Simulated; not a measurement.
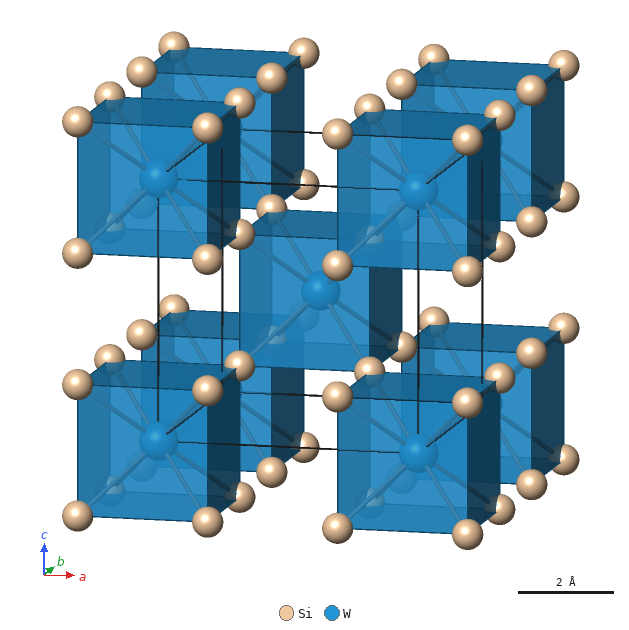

Structure drawing (polyhedral), viewed slightly off an axis. The conventional unit cell is outlined; an atom on or near a face, edge or corner is repeated at each equivalent position. Some neighbours outside the box are added. Cell: a = 5.64 Å, b = 5.64 Å, c = 5.64 Å, α = 90.00°, β = 90.00°, γ = 90.00°.

Starting structure: a random cell made by a generator, so it need not be a real form of the compound. Earlier steps of the study may have refined or changed the cell and positions. The program was used for an electronic-structure calculation on it.

Q: Characterise what is shown.

A: The stoichiometry is Si₄W. The symmetry is that of Im-3m (No. 229), on a body-centred cubic lattice. With Z = 2, the cell contains 8 Si, 2 W. The polyhedra are WSi8 cubes; they share corners. Si bonds to two W in a linear arrangement at about 2.4 Å. Around each W lie eight Si in a cubic arrangement at about 2.4 Å. The bonds build a three-dimensional framework.

Run with DFT PBE, scalar-relativistic, plane waves, PAW and these settings: E_cut = 420 eV, k-points about 0.16 Å⁻¹ apart, Gaussian smearing of 0.1 eV, no spin polarisation.

Q: What is the electronic character?

A: No gap: in this calculation bands cross the Fermi level.

Q: What does a Bader analysis give?

A: Si -0.01 e; W +0.05 e.

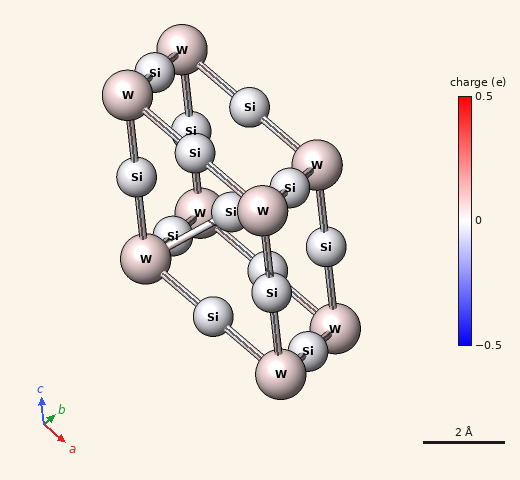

The atoms coloured by those charges. The run's cell of 5 atoms is drawn, so axes and origin can differ from the first picture.

Q: Does this geometry sit at a stationary point of the energy?

A: Yes. All forces vanish to within 0.01 eV/Å. The pressure is 0.0 GPa, close to zero.

Time and hardware: the PBE single point behind this (5 atoms in its input) needed 72 s of wall time on one thread of Arm Neoverse V1, with a peak memory of 0.4 GiB. Launch command: `dft run input.yaml --threads 1 --pin off --max-ram 2048MiB --backend cpu --events-out ev --progress --plain --runs-dir out`. The host was shared, and the program was a development build.
